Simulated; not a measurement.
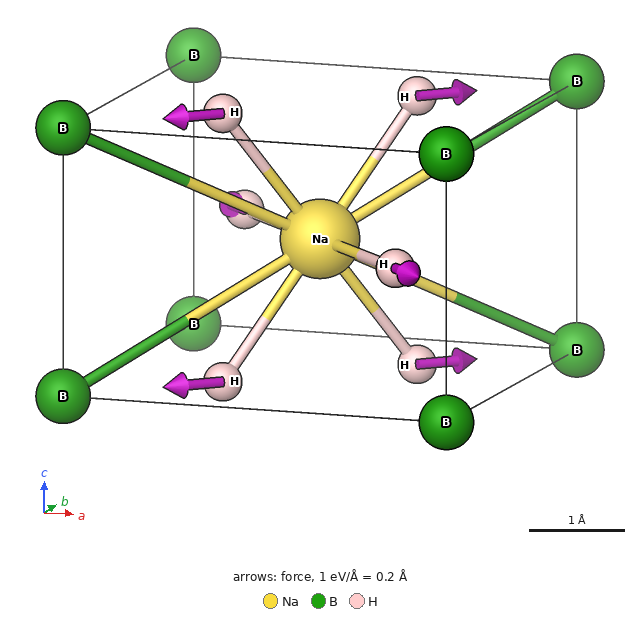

Starting geometry of crystalline NaBH$_{4}$ (built on the AlSbO4-65 type type) with the computed forces as purple arrows. A ball-and-stick model of the cell of the calculation, seen from a free direction.

Theory: DFT, PBEsol, plane waves, PAW.

Input file:
```yaml
crystal:
  lattice:
    - [2.99928021, -3.07263348, 0.0]
    - [2.99928021, 3.07263348, 0.0]
    - [0.0, 0.0, 2.87669339]
  atoms:
    - { symbol: Na, position: [0.5, 0.5, 0.5] }
    - { symbol: B, position: [0.0, 0.0, 0.0] }
    - { symbol: H, position: [0.68922426, 0.68922426, 0.0] }
    - { symbol: H, position: [0.79804821, 0.20195179, 0.5] }
    - { symbol: H, position: [0.20195179, 0.79804821, 0.5] }
    - { symbol: H, position: [0.31077574, 0.31077574, 0.0] }
kpoints:
  mp_grid: { grid: [6, 6, 8] }
hamiltonian:
  xc: pbesol
scf:
  occupations: { method: fermi_dirac, width: 0.03 }
relax:
  f_tol: 0.01
  cell: {}
  max_steps: 120
```

Launched with:
```bash
dft run input.yaml --threads 2 --pin off --max-ram 2211MiB --backend cpu --events-out ev --progress --plain --runs-dir out
```

> What follows when this structure is relaxed?

It isn't relaxed: the largest force vector, on H atoms, is 3.55 eV/Å. The atoms end up moving mostly along the starting forces (cosine between the two patterns 0.99). Over 9 accepted moves (11 points after the start) the energy falls by 751 meV per atom. The largest force component goes from 3.5 to 0.00075 eV/Å. Pressure: −8.95 GPa at the start and 0.00 GPa at the end. At 2 points the geometry stayed and the basis and grid were re-selected for the new cell (energy shift of 0.6 meV per atom at most each time). The largest moves relative to the cell, 0.65 Å, are those of H3 and H6. H3 goes along [1 1 0]. Na and B stay in place. The volume changes by −9.4 %, with a = b 4.294 → 4.330 Å (+0.9 %), c 2.877 → 2.563 Å (−10.9 %), γ 91.4° → 88.8°. Among the contacts that change: B2–H3 1.864 → 1.277 Å, Na1–H3 1.832 → 2.224 Å, B2–H4 1.900 → 1.543 Å, Na1–H4 1.832 → 2.171 Å. Bond angles that change, for instance: H3–Na1–H6 76.6° → 109.6°, H3–Na1–H3 103.4° → 70.4°, Na1–H3–Na1 103.4° → 70.4°. The space group stays Cmmm (No. 65). Cost: 45 s on 2 threads of AMD EPYC (Zen 3), on a shared host, peak memory 0.38 GiB.
